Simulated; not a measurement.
System: chalcopyrite-type BeSiP$_{2}$, space group I-42d (No. 122), 8 atoms in the primitive cell, relaxed with r2SCAN; a = 5.117 Å, c = 10.199 Å (tetragonal axes). Starting point: PBE, built-in PAW set, no spin polarisation, no spin-orbit coupling, 4×4×4 k mesh, 420 eV cutoff, fixed occupations. Many-body step: G0W0 with empty bands 398, screening cutoff 120 eV and frequency treatment contour deformation.

In PBE the smallest gap over these k points is 1.19 eV, with direct gaps of 1.19 eV at Γ, 2.76 eV at Z and 3.29 eV at X.

What does G0W0 give?

Over the k points that were corrected, the smallest gap goes from 1.19 eV in PBE (direct at Γ) to 1.82 eV in G0W0 (direct at Γ), a change of +0.63 eV (+53 %). Counted from the valence top, the lowest empty level moves by +0.63 eV at Γ, +0.63 eV at Z and +0.83 eV at X; over the 8 points that were corrected the shifts run from +0.63 to +0.83 eV: a spread of 0.20 eV on a mean of 0.70 eV, so one scissor shift describes this level only roughly. The quasiparticle weight (renormalisation factor) lies between 0.75 and 0.79 for the top filled and first empty levels.

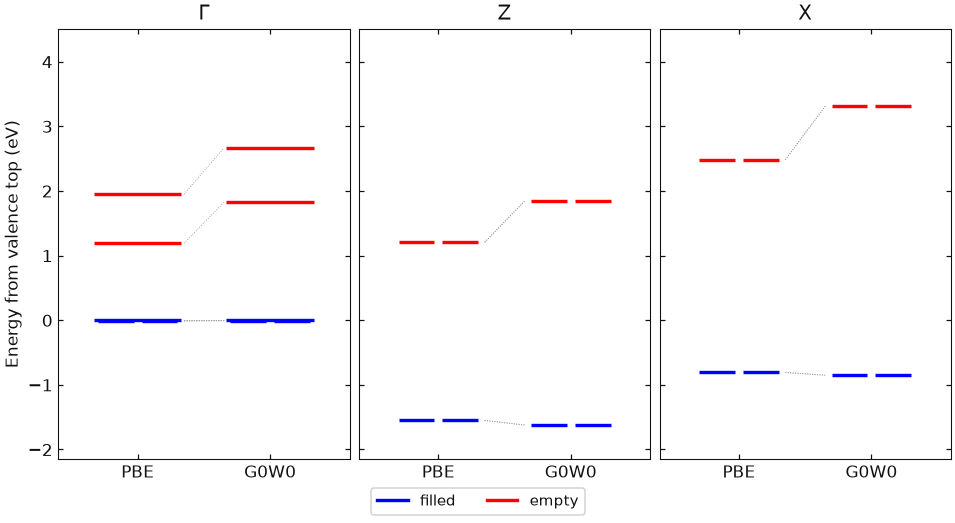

Levels at Γ, Z and X in PBE and in G0W0, each set counted from its own valence top. Degenerate partners of corrected states are drawn at the same energy. In reduced coordinates of the cell that was run, Z is (0.5, 0.5, −0.5) and X is (0, 0, 0.5).

```csv
k point,PBE direct gap (eV),G0W0 direct gap (eV)
Γ,1.19,1.82
Z,2.76,3.46
X,3.29,4.16
```

The k mesh is coarse (spacing up to 0.43 Å⁻¹), so the values aren't converged. The cell was built by a generator and needn't be a form met in nature. Bands, cutoffs and mesh are finite, so these values aren't at the basis limit.
